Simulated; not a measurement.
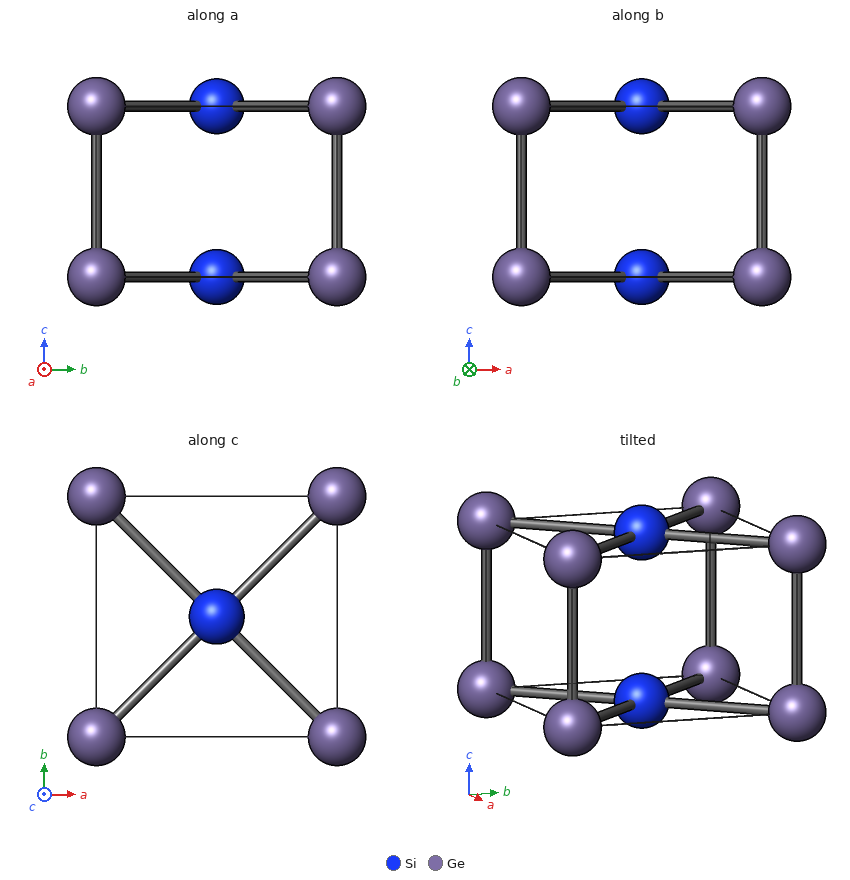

The figure gives a ball-and-stick picture of the atoms, viewed along the a axis, along the b axis, along the c axis and slightly off an axis. The conventional unit cell is outlined; an atom on or near a face, edge or corner is repeated at each equivalent position.

Lattice parameters: a = 3.700 Å, b = 3.700 Å, c = 2.626 Å, α = 90.00°, β = 90.00°, γ = 90.00°. Put a along x and b in the xy plane.

Question: Express the structure as a POSCAR file.

Answer:
```
Si Ge
1.0
     3.700    0.000    0.000
     0.000    3.700    0.000
     0.000    0.000    2.626
Si Ge
1 1
Direct
  0.5000 0.5000 0.0000
  0.0000 0.0000 0.0000
```

The structure comes from a random cell made by a generator, so it need not be a real form of the compound. Earlier steps of the study, as a rule a relaxation of our own, may have changed the cell and positions, so they can lie some per cent off the listed ones. It went into a calculation with the program.

Run time: a run of the PBE single point behind this (8 atoms in its input) took 21 s on one thread of Arm Neoverse V1, with a peak memory of 0.49 GiB. The host was shared, so the time is rough. The program was a development build.
